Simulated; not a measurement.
System: La (space group P6/mmm).

How it was computed, with an electronic-structure code: plane-wave DFT, scalar-relativistic PAW made under PBE with cores redone for the functional, no dispersion; the given relaxed cell is scaled uniformly, energy at zero smearing counts from the unscaled cell, pressure at the given Fermi-Dirac smearing is positive in compression. All runs: no spin polarisation.

```json
{"setting": "smearing width", "value": "0.1 eV"}
{"setting": "k mesh", "value": "7×7×10"}
```

Settings that differ: r2SCAN: wave cutoff 500 eV; PBE: wave cutoff 420 eV; V(given) differs: r2SCAN 37.44 Å³/atom, PBE 37.27 Å³/atom.

What does the calculation give for the energy change per atom against V/V(given), with one curve for each functional? The cases: r2SCAN; PBE.

The fitted equilibrium volumes, smallest first, are PBE 37.09, r2SCAN 37.33 Å³/atom. The fitted bulk moduli, smallest first, are r2SCAN 26.3, PBE 27.3 GPa.

r2SCAN:
| V/V(given) | energy change per atom (meV) |
| --- | --- |
| 0.88 | 48.18 |
| 0.92 | 19.90 |
| 0.96 | 4.35 |
| 1.00 | 0.00 |
| 1.04 | 5.40 |
| 1.08 | 19.31 |
| 1.12 | 40.63 |

PBE:
| V/V(given) | energy change per atom (meV) |
| --- | --- |
| 0.88 | 49.16 |
| 0.92 | 19.84 |
| 0.96 | 4.06 |
| 1.00 | 0.00 |
| 1.04 | 5.97 |
| 1.08 | 20.60 |
| 1.12 | 42.70 |

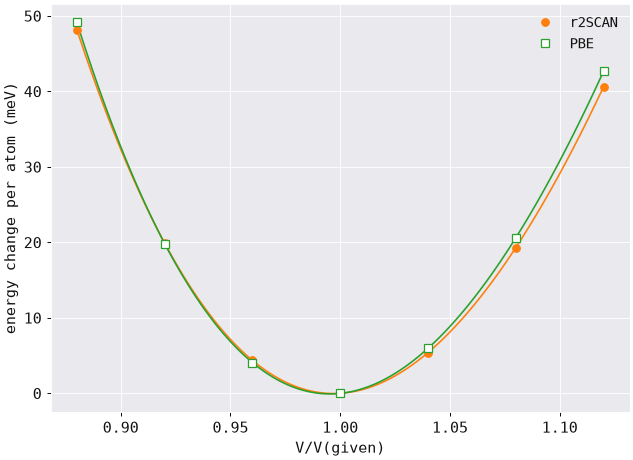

Wall-clock times with 3 atoms in the input: PBE equation of state (7 runs), 8.1 to 16 s each; r2SCAN equation of state (7 runs), 24 to 40 s each. They ran on one thread of Intel Xeon Platinum 8259CL (Skylake/Cascade Lake). This isn't a like-for-like benchmark. The hosts were shared, and the program was a development build.
